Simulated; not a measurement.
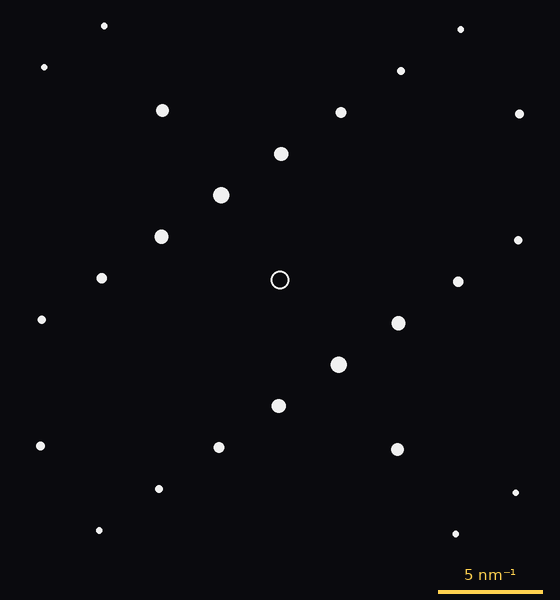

Simulated selected-area electron diffraction pattern (120 kV, kinematic approximation, thin crystal, B = 0.5 Å² for all atoms).

Phase: C, space group Pm-3n (No. 223), a = 4.03 Å. Structure: the input geometry of an electronic-structure calculation (not necessarily at equilibrium); the starting structure was generated, so it need not be a known form of this composition.

```
C
1.0
     4.02781    0.00000    0.00000
     0.00000    4.02781    0.00000
     0.00000    0.00000    4.02781
C
8
Cartesian
  0.0000 0.0000 0.0000
  2.0139 2.0139 2.0139
  1.0070 0.0000 2.0139
  3.0209 0.0000 2.0139
  2.0139 1.0070 0.0000
  2.0139 3.0209 0.0000
  0.0000 2.0139 1.0070
  0.0000 2.0139 3.0209
```

Question: Which low-index zone axis gives this pattern?

Answer: The spots form a rectangular net whose two shortest vectors correspond to d = 2.85 Å and 2.01 Å, 90.0° apart. They index as 1 -1 0 (itself too weak to see) and 0 0 2, so the zone axis is ±[110] (or an equivalent direction of <110>).

Question: Which reflections of this zone are missing, and why?

Answer: A glide plane extinguishes reflections such as 1 -1 -1, 1 -1 1, 2 -2 -1; a screw axis and a glide plane both extinguish reflections such as 0 0 1, 0 0 3, 0 0 5; reflections such as 1 -1 0, 2 -2 0, 1 -1 -4 are allowed by the space group alone, but for these atoms absent or too weak to see.

Timing: the calculation behind this (8 atoms in its input) needed 0.74 s on 4 threads of Arm Neoverse V1, with a peak memory of 0.34 GiB. Launch command: `dft run input.yaml --threads 4 --pin off --max-ram 8192MiB --backend cpu --events-out ev --progress --plain --runs-dir out`. The host was shared with other jobs. The program was a development build.
